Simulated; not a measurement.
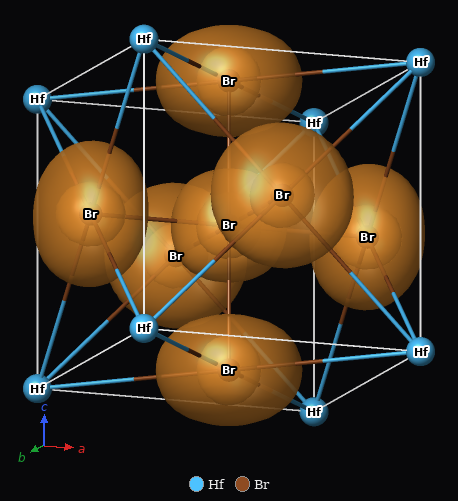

Figure. HfBr₄. Isosurface of the ELF at 0.7 (orange), seen at an oblique angle. Core shells and regions of very low density are left out. Sticks mark near contacts.

Space group Pm-3m; a structure generated by program, which may or may not match a known phase.

All numbers below come from an electronic-structure code, DFT PBE, scalar-relativistic, plane waves, PAW.

In a PAW calculation such maps are meaningful between the atoms, not at the nuclei.

Input

```
crystal:
  lattice:
    - [5.5553000577, 0.0, 0.0]
    - [0.0, 5.5553000577, 0.0]
    - [0.0, 0.0, 5.5553000577]
  atoms:
    - { symbol: Hf, position: [0.0, 0.0, 0.0] }
    - { symbol: Br, position: [0.5, 0.5, 0.5] }
    - { symbol: Br, position: [0.0, 0.5, 0.5] }
    - { symbol: Br, position: [0.5, 0.0, 0.5] }
    - { symbol: Br, position: [0.5, 0.5, 0.0] }
basis:
  ecutwfc: 420
kpoints:
  mp_grid: { grid: [8, 8, 8] }
hamiltonian:
  xc: pbe
scf:
  occupations: { method: gaussian, width: 0.1 }
output:
  forces: true
  stress: true
  eigenvalues: true
  write_density: true
  write_potential: true
  elf: true
  volumetric_format: npy
relax:
  adjacent_minimum: "off"
  f_tol: 0.01
  max_steps: 80
  cell: { stress_tol: 0.05 }
```

Command:

```sh
dft run input.yaml --threads 1 --pin off --max-ram 2048MiB --backend cpu --events-out ev --progress --plain --runs-dir out
```

Below, planes, directions and counts refer to the conventional cell (a = 5.54 Å, b = 5.54 Å, c = 5.54 Å, α = 90.00°, β = 90.00°, γ = 90.00°).

The fields are those of the run's last geometry, not of the input's.

**Describe the localisation domains.**

At this value the surface marks out four regions wrapped around Br (the valence shell of each), counted in one cell of 5 atoms. Any copies at cell faces, edges or corners count once.

Values along the shortest contacts:
Br–Br (2.77 Å): the ELF is about 0.30 at the midpoint. Hf–Br (3.92 Å): the ELF is about 0.15 at the midpoint: no shared electron pair shows on this line.

**Does the calculation give a band gap?**

It has no gap at the Fermi level at this level of theory.

The PBE cell relaxation behind this (5 atoms in its input) took 45 s (wall time) on one thread of AMD EPYC 7B13 (Zen 3), with a peak memory of 0.59 GiB. The host was shared, so the time is rough. The program was a development build.
